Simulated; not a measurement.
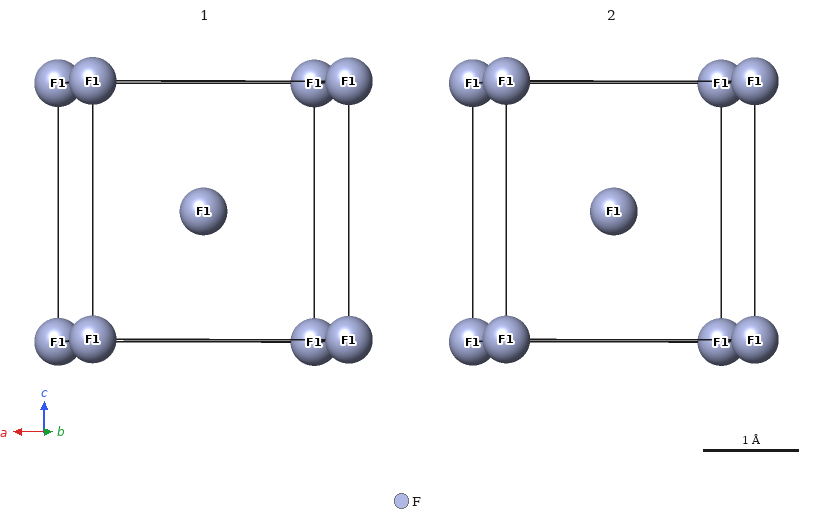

Two geometries of solid F (a generated structure, set up in Im-3m): one is the relaxed structure, the other was perturbed away from it. The picture is a ball-and-stick view of the conventional cell (2 times the calculation's cell), seen from a free direction. Lengths and directions refer to the drawn axes.

Computed with an electronic-structure code, DFT, PBE, PAW with the program's default frozen-core files, scalar-relativistic. (plane-wave cutoff 420 eV; k-point mesh 18 × 18 × 18; occupations fermi dirac; smearing width 0.05 eV; no spin polarisation)

Which is the distorted one, and what does the distortion cost?

Structure 2 is the perturbed one. The cell is strained by 0.0 % along c and −3.0 % across it (volume −5.9 %), the atoms keeping their fractional coordinates. No relaxation follows. It costs 6.2 meV per atom. Pressure: 0.0 GPa before, 3.8 GPa after. The principal stresses (compression positive) are 3.1 GPa along c and 4.1 GPa across it. All forces vanish by symmetry. The space group (tolerance 0.01 Å) goes from Im-3m (No. 229) to I4/mmm (No. 139).

Limits of the set-up: an odd number of electrons was run without spin polarisation, which fails if the electron would localise.

Cost: of two timed runs behind this, the shorter took 1.5 s of wall time and the longer 4 s, on one thread of Intel Xeon 6975P-C (Granite Rapids). Launch command: `dft run input.yaml --threads 1 --pin off --max-ram 2048MiB --backend cpu --events-out ev --progress --plain --runs-dir out`. The hosts were shared, and the program was a development build.
